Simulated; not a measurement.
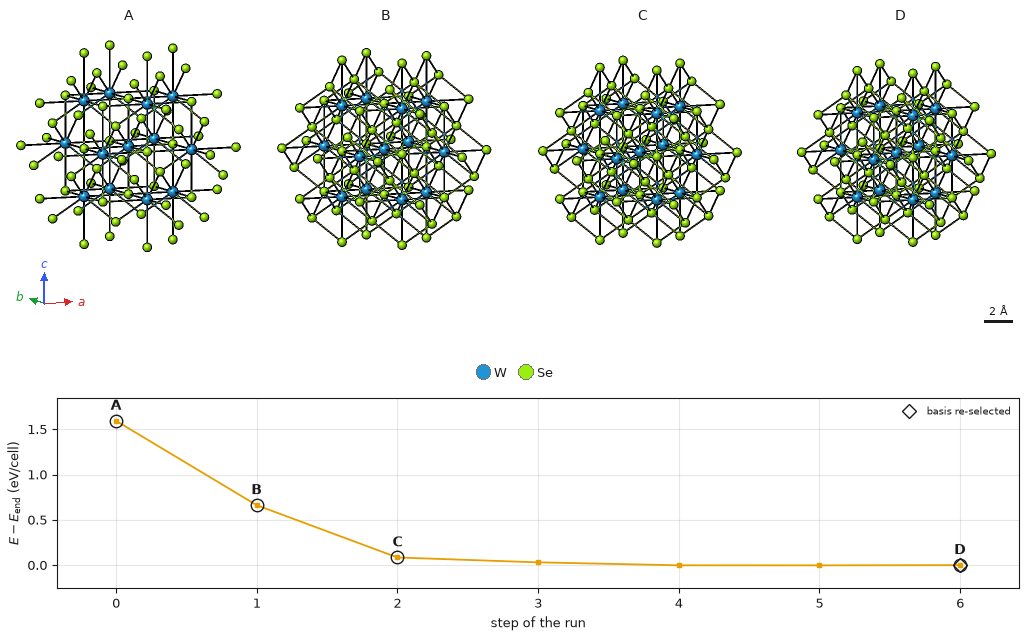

Frames of a relaxation of crystalline WSe$_{2}$ (a generated structure, set up in F-43m) (coarse preliminary run), marked on the history of the run. The picture is a ball-and-stick view of the conventional cell (4 times the calculation's cell), seen slightly off an axis. Lengths and directions refer to the drawn axes.

Theory: DFT PBE, scalar-relativistic, plane waves, PAW. Settings: plane-wave cutoff 420 eV; k-point mesh 4 × 4 × 4; occupations gaussian; smearing width 0.1 eV; collinear spin; cell and atoms relaxed; force threshold 0.04 eV/Å; at most 70 steps.

Question: Describe the path.

Answer: After 5 accepted moves (6 points after the start) the energy has fallen by 1.593 eV per cell of the calculation. All forces vanish by symmetry, so only the cell relaxes. The pressure goes from −12.98 to 0.05 GPa. The SCF was repeated once at an unchanged geometry on a basis and grid sized afresh for the cell, which shifted the energy by 2.1 meV per cell of the calculation at most. No atom moves by more than 0.005 Å relative to the cell. The volume changes by −31.5 %, with a = b = c 7.042 → 6.207 Å (−11.9 %). Among the contacts that change: Se–W 3.521 → 3.103 Å, Se–W 3.049 → 2.688 Å, Se–Se 3.049 → 2.688 Å. The space group stays F-43m (No. 216). Cost: 23 s on 1 thread of AMD EPYC 7R43 64-Core Processor (Zen 3) (shared host), peak memory 0.44 GiB. Energy changes below include the shifts from bases selected anew. From step 0 to 1: volume −13.9 %, energy −0.932 eV per cell of the calculation. From step 1 to 2: volume −14.6 %, energy −0.577 eV per cell of the calculation. From step 2 to 6: volume −6.9 %, energy −84.8 meV per cell of the calculation.

```csv
step,"E − E(0), meV/atom","pressure, GPa","volume, Å³/atom",note
0,0.00,-12.98,29.103,
1,-310.51,-10.84,25.051,
2,-502.75,-4.84,21.394,
3,-520.71,4.72,19.149,
4,-531.56,-0.51,20.033,
5,-531.72,0.06,19.924,
6,-531.02,0.05,19.924,"same geometry, new basis"
```
